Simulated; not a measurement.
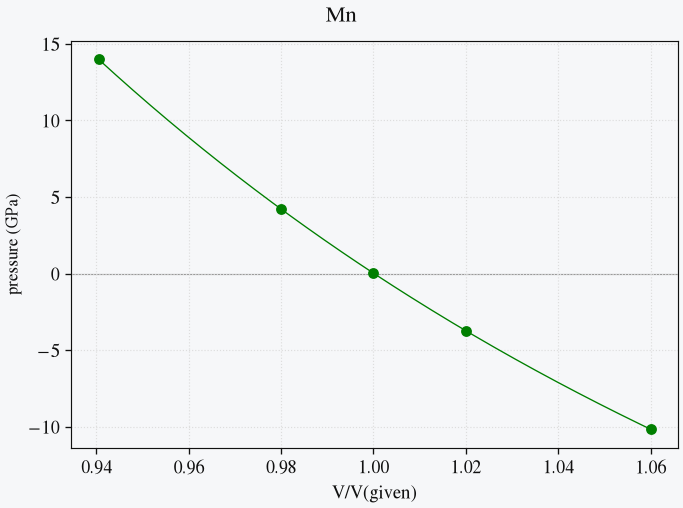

The figure shows the pressure against V/V(given) for Mn, space group Pm-3m (No. 221).

Structure:
```
Mn
1.0
     2.28768    0.00000    0.00000
     0.00000    2.28768    0.00000
     0.00000    0.00000    2.28768
Mn
1
Direct
  0.00000 0.00000 0.00000
```

Method: periodic Kohn-Sham DFT of a crystal at fixed atoms, scaled to the stated factor times the given cell; pressure positive in compression. Level: PBE, collinear spin. The state reached is ferromagnetic.

| setting | value |
| --- | --- |
| method | frozen-core PAW |
| relativity | scalar |
| k mesh | 14×14×14 |
| occupations | Fermi–Dirac |
| smearing width | 0.05 eV |
| wave cutoff | 420 eV |
| PAW set | soft_2 |

V(given) is 11.97 Å³/atom.

From this curve and the settings, what does the calculation give for the cell moment at the same points?

The cell moment rises from 0.326 μB at V/V(given) 0.941 to 0.571 μB at 1.060.

```json
{"V/V(given)": "0.941", "cell moment (μB)": "0.326"}
{"V/V(given)": "0.980", "cell moment (μB)": "0.425"}
{"V/V(given)": "1.000", "cell moment (μB)": "0.469"}
{"V/V(given)": "1.020", "cell moment (μB)": "0.508"}
{"V/V(given)": "1.060", "cell moment (μB)": "0.571"}
```

Limits of the calculation: the moment on Mn can depend on the start.

Cost: 5 timed runs behind this took 4.3 to 8.8 s of wall time each (median 5.1 s), on one thread (processor not recorded). Launch command: `dft run input.yaml --threads 1 --pin off --max-ram 3072MiB --backend cpu --events-out ev --progress --plain --runs-dir out`. The program was a development build.
